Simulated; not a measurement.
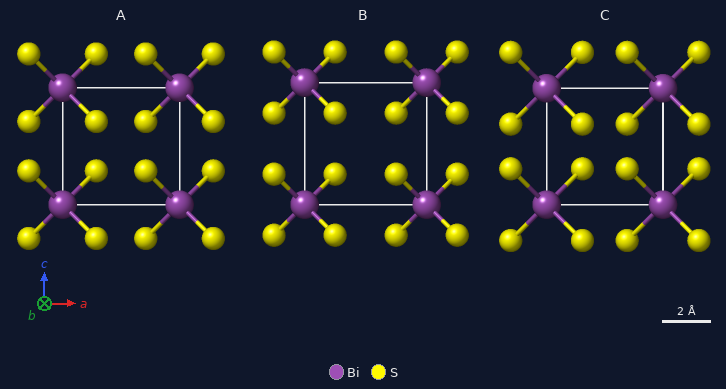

3 geometries from one relaxation of crystalline BiS4 (a generated structure, set up in P-43m) (coarse preliminary run), in shuffled order. A ball-and-stick model of the cell of the calculation, seen along the b axis.

These are results of DFT PBE, scalar-relativistic, plane waves, PAW, not measurements. Settings: plane-wave cutoff 420 eV; k-point mesh 4 × 4 × 4; occupations gaussian; smearing width 0.1 eV; no spin polarisation; cell and atoms relaxed; force threshold 0.04 eV/Å; at most 70 steps.

Put them in the order of the run, from the start to the converged end.

B, A, C. They are steps 0, 2, 7, at +2.693 eV per cell of the calculation, +0.289 eV per cell of the calculation relative to the last. The largest moves relative to the cell, 0.49 Å, are those of S atoms. Bi stays in place. The volume changes by −13.3 %, with a = b = c 5.155 → 4.915 Å (−4.7 %). Among the contacts that change: S–S 3.645 → 2.669 Å, Bi–S 2.232 → 2.622 Å. The space group stays P-43m (No. 215). Over 5 accepted moves (7 points after the start) the energy falls by 2.693 eV per cell of the calculation. The largest force component goes from 2.6 to 0.0028 eV/Å. The pressure goes from 13.16 to −0.36 GPa. The line search rejected the trial step at point 3 of the run, counted from 0. At 1 point the geometry stayed and the basis and grid were re-selected for the new cell (energy shift of 1.5 meV per cell of the calculation at most each time). The run took 29 s on 1 thread of Arm Neoverse V1, with other jobs on the host, peak memory 0.34 GiB.
